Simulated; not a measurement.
# K$_{2}$TeBr$_{6}$: what the fields show

```
CELL_PARAMETERS angstrom
7.49180 -7.49180 0.00000
7.49180 7.49180 0.00000
0.00000 0.00000 10.59510
ATOMIC_POSITIONS crystal
Te 0.00000 0.00000 0.00000
Te 0.50000 0.00000 0.50000
Te 0.50000 0.50000 0.00000
Te 0.00000 0.50000 0.50000
K 0.25000 0.25000 0.25000
K 0.75000 0.25000 0.75000
K 0.75000 0.75000 0.25000
K 0.25000 0.75000 0.75000
K 0.75000 0.25000 0.25000
K 0.25000 0.25000 0.75000
K 0.25000 0.75000 0.25000
K 0.75000 0.75000 0.75000
Br 0.00000 0.00000 0.25000
Br 0.50000 0.00000 0.75000
Br 0.50000 0.50000 0.25000
Br 0.00000 0.50000 0.75000
Br 0.50000 0.00000 0.25000
Br 0.00000 0.00000 0.75000
Br 0.00000 0.50000 0.25000
Br 0.50000 0.50000 0.75000
Br 0.00000 0.25100 0.00000
Br 0.50000 0.25100 0.50000
Br 0.50000 0.75100 0.00000
Br 0.00000 0.75100 0.50000
Br 0.74900 0.00000 0.00000
Br 0.24900 0.00000 0.50000
Br 0.24900 0.50000 0.00000
Br 0.74900 0.50000 0.50000
Br 0.50000 0.24900 0.00000
Br 0.00000 0.24900 0.50000
Br 0.00000 0.74900 0.00000
Br 0.50000 0.74900 0.50000
Br 0.25100 0.00000 0.00000
Br 0.75100 0.00000 0.50000
Br 0.75100 0.50000 0.00000
Br 0.25100 0.50000 0.50000
```

Space group I4/mmm; built by placing these elements on a known structure type; not relaxed (largest force 0.6 eV/Å); computed pressure about 3 GPa in this cell.

Method: DFT, PAW plane waves, PBE.

Core electrons are frozen (PAW), and the valence fields are smoothed inside the atomic spheres.

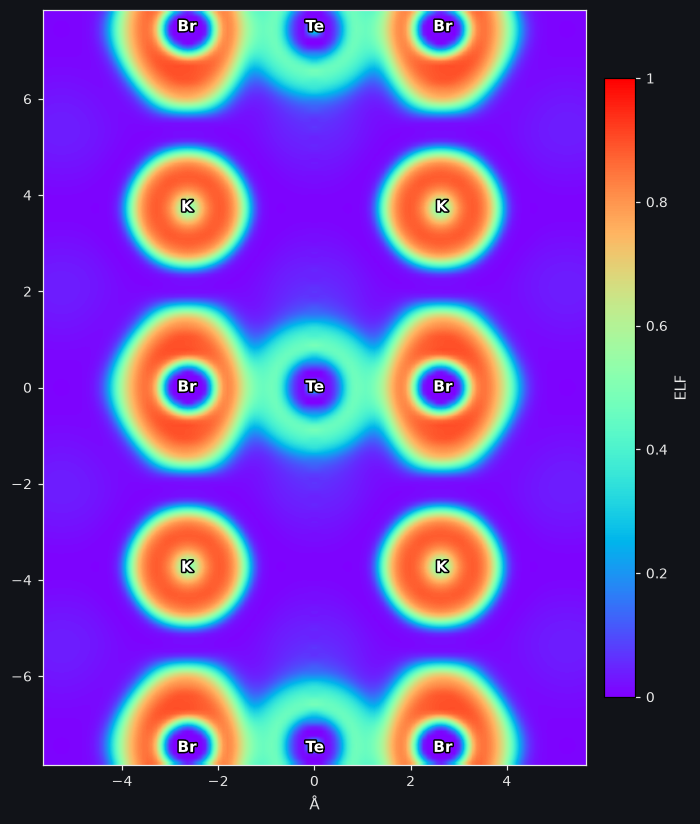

Figure 1. ELF on the (011) plane of the standardised cell.

**Interpret the plot.**

- The plane passes through Te, K and Br nuclei.
- Te–Br (2.66 Å): the ELF peaks at about 0.80 between the atoms.
- K–Br (3.75 Å): the ELF is about 0.05 at the midpoint; an ionic contact with no shared pair.
- The features right at K lie inside the PAW spheres, where the map follows smoothed inner orbitals and isn't to be read closely.

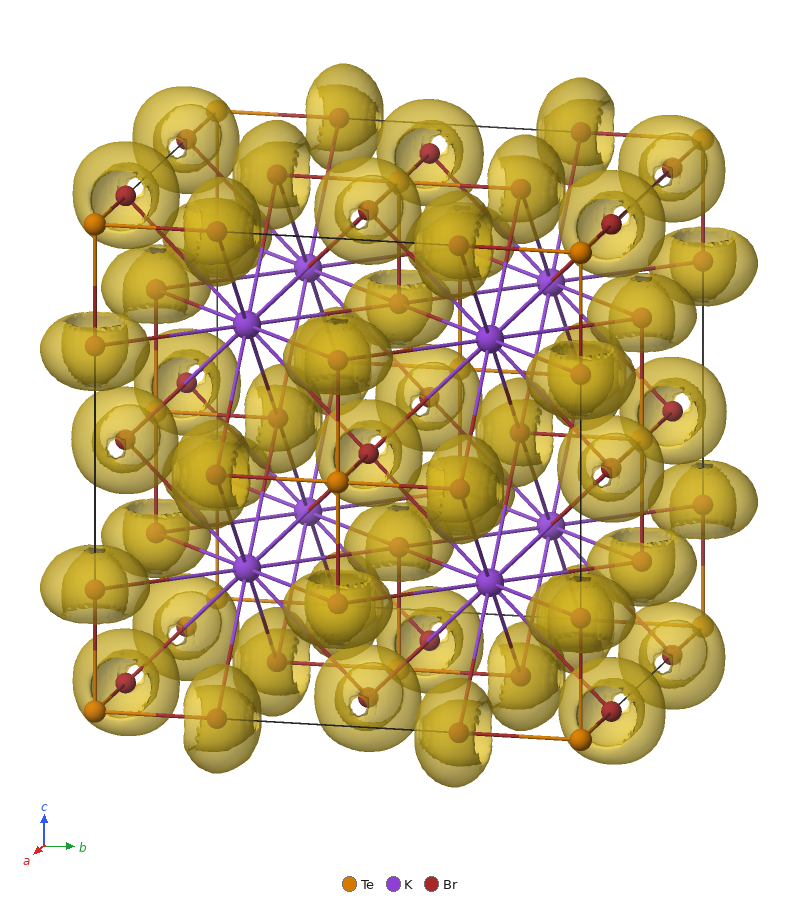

Figure 2. Isosurface of the electron localisation function at 0.85 (yellow), seen slightly off an axis. Core shells are left out. Sticks mark near contacts.

**Describe the localisation domains.**

At this value the surface marks out 24 regions wrapped around Br (the valence shell of each), counted in one cell of 36 atoms. Regions shared between cells count once. Along the contacts the grid gives the following. Te–Br (2.65 Å): the ELF peaks at about 0.80 between the atoms.

**What Bader charges does the calculation give?**

Electrons move from Te and K towards Br. Bader charges: Te +1.40, K +0.88 and Br −0.53 e.

Run time: the run behind this (9 atoms in its input) took 96 s of wall time on one thread (processor not recorded). The program was a development build.
